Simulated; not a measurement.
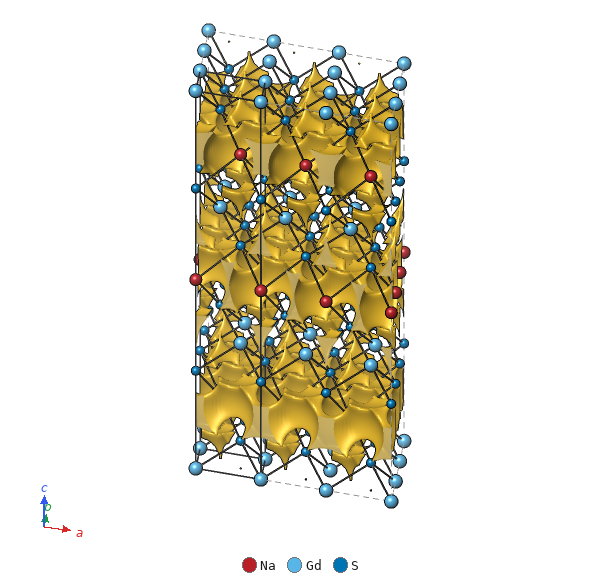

The yellow surface encloses the points that the centre of a probe sphere of radius 0.30 Å can occupy in NaGdS₂ (R-3m, No. 166), computed on a grid of about 0.11 Å (3×3×1 cells shown, view from a free direction; pale faces close the region where the box cuts it).

The atoms' radii are covalent radii (Cordero): Na 1.66 Å, Gd 1.96 Å, S 1.05 Å.

Source of the atomic positions: coordinates from a relaxation at fixed volume with DFT PBE+U, scalar-relativistic, plane waves, PAW.

```yaml
crystal:
  lattice:
    - [4.07746, 0.00000, 0.00000]
    - [-2.03873, 3.53119, 0.00000]
    - [0.00000, 0.00000, 20.46835]
  atoms:
    - { symbol: Na, position: [0.66667, 0.33333, 0.83333] }
    - { symbol: Gd, position: [0.00000, 0.00000, 0.00000] }
    - { symbol: S, position: [0.33333, 0.66667, 0.92523] }
    - { symbol: S, position: [0.00000, 0.00000, 0.74143] }
    - { symbol: Na, position: [0.33333, 0.66667, 0.16667] }
    - { symbol: Gd, position: [0.66667, 0.33333, 0.33333] }
    - { symbol: S, position: [0.00000, 0.00000, 0.25857] }
    - { symbol: S, position: [0.66667, 0.33333, 0.07477] }
    - { symbol: Na, position: [0.00000, 0.00000, 0.50000] }
    - { symbol: Gd, position: [0.33333, 0.66667, 0.66667] }
    - { symbol: S, position: [0.66667, 0.33333, 0.59190] }
    - { symbol: S, position: [0.33333, 0.66667, 0.40810] }
```

> Do these regions connect?

Where they connect, they form a two-dimensional network in layers parallel to (001).

> What share of the cell can the probe's centre reach?

About 10 % of the volume (31 Å³ of 294.7 Å³).

> Give the largest included and the largest free sphere.

The largest sphere that fits anywhere has a diameter of 1.57 Å; the largest that can travel through the crystal, about 1.0 Å.

> How does the connectivity change as the probe shrinks?

Below a radius of about 0.49 Å the space forms a two-dimensional network in layers parallel to (001). Below a radius of about 0.19 Å the space forms a three-dimensional network. These are grid estimates, good to about 0.05 Å.

Cost: the PBE+U fixed-volume relaxation behind this (4 atoms in its input) needed 1.7 min (wall time) on 2 threads (processor not recorded). The program was a development build.
